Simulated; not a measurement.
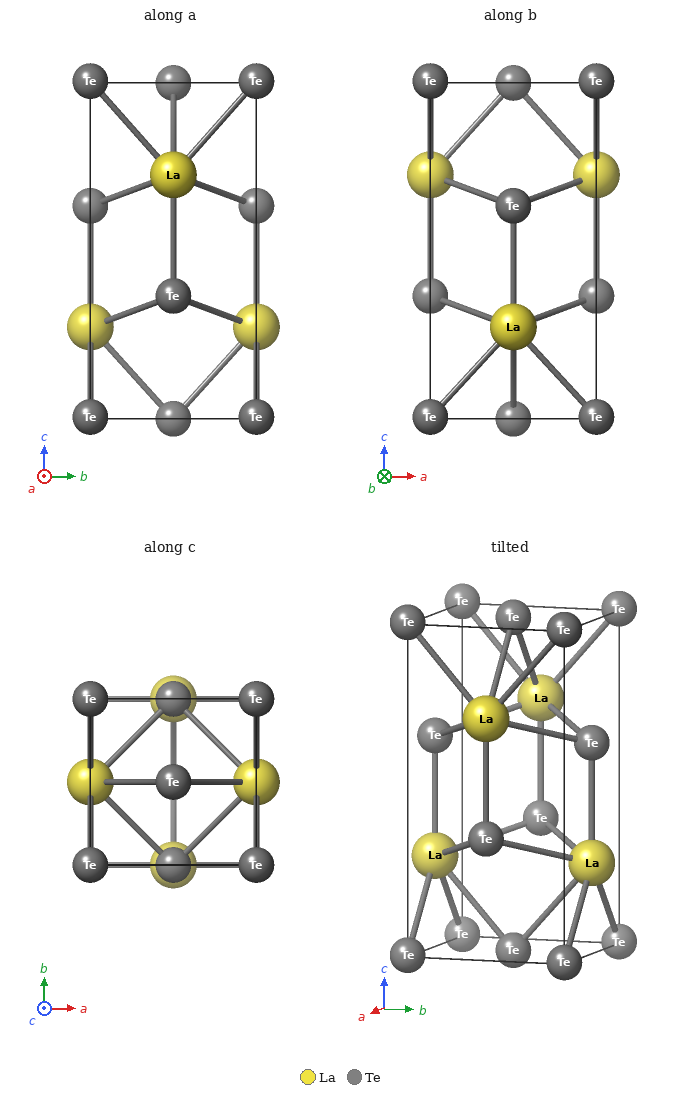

Structure drawing (ball-and-stick), viewed along the a axis, along the b axis, along the c axis and slightly off an axis. The unit cell is outlined; an atom on or near a face, edge or corner is repeated at each equivalent position.

Lattice parameters: a = 4.5759 Å, b = 4.5759 Å, c = 9.2545 Å, α = 90.000°, β = 90.000°, γ = 90.000°.

From the views, write a CIF in P1 with every atom of the cell, with free fractional coordinates to two decimals.

Answer.
```cif
data_structure
_symmetry_space_group_name_H-M 'P 1'
_symmetry_Int_Tables_number 1
_cell_length_a 4.5759
_cell_length_b 4.5759
_cell_length_c 9.2545
_cell_angle_alpha 90.000
_cell_angle_beta 90.000
_cell_angle_gamma 90.000
_cell_volume 193.78
loop_
_atom_site_label
_atom_site_type_symbol
_atom_site_fract_x
_atom_site_fract_y
_atom_site_fract_z
_atom_site_occupancy
La1 La 0.50 0.00 0.27 1
La2 La 0.00 0.50 0.73 1
Te1 Te 0.50 0.00 0.63 1
Te2 Te 0.00 0.50 0.37 1
Te3 Te 0.00 0.00 0.01 1
Te4 Te 0.50 0.50 0.00 1
```

The cell started as a structure type known for this compound. The cell was then strained or its atoms displaced on purpose. A calculation with the program used it as input.

Run time: the PBE single point behind this (6 atoms in its input) took 5.8 s of wall time on 4 threads of Intel Xeon 6975P-C (Granite Rapids), with a peak memory of 0.76 GiB. Command: `dft run input.yaml --threads 4 --pin off --max-ram 8192MiB --backend cpu --events-out ev --progress --plain --runs-dir out`. The host was shared with other jobs. The program was a development build.
